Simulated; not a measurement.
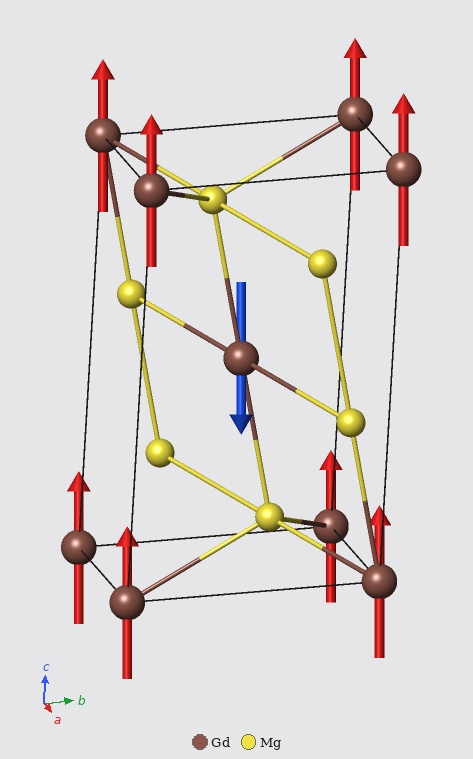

Ball-and-stick drawing of the structure, looking slightly off an axis. The lines enclose the cell (the run's own, in a reduced setting); boundary atoms appear with their images. Arrows are the site magnetic moments above 0.25 μB; longer means larger, and red and blue are up and down (without spin-orbit coupling the axis itself is arbitrary).

This is the state reached for GdMg3. Results below were computed with DFT LDA, scalar-relativistic, plane waves, PAW; the settings were an energy cutoff of 420 eV, k-points about 0.19 Å⁻¹ apart, Gaussian smearing of 0.05 eV, collinear spins.

### What do the arrows say about the order?

Antiferromagnetic (within this cell). Site moments: 1 Gd +7.1 μB and 1 Gd −7.1 μB. The net spin moment of the whole cell is 0.0 μB.

The structure comes from a structure type known for this compound. Earlier steps of the study may have refined or changed the cell and positions. A calculation with the program used it as input.

Run time: the LDA single point behind this (8 atoms in its input) took 31 s of wall time on 2 threads of Arm Neoverse V2, with a peak memory of 0.91 GiB. The host was shared, and the program was a development build.
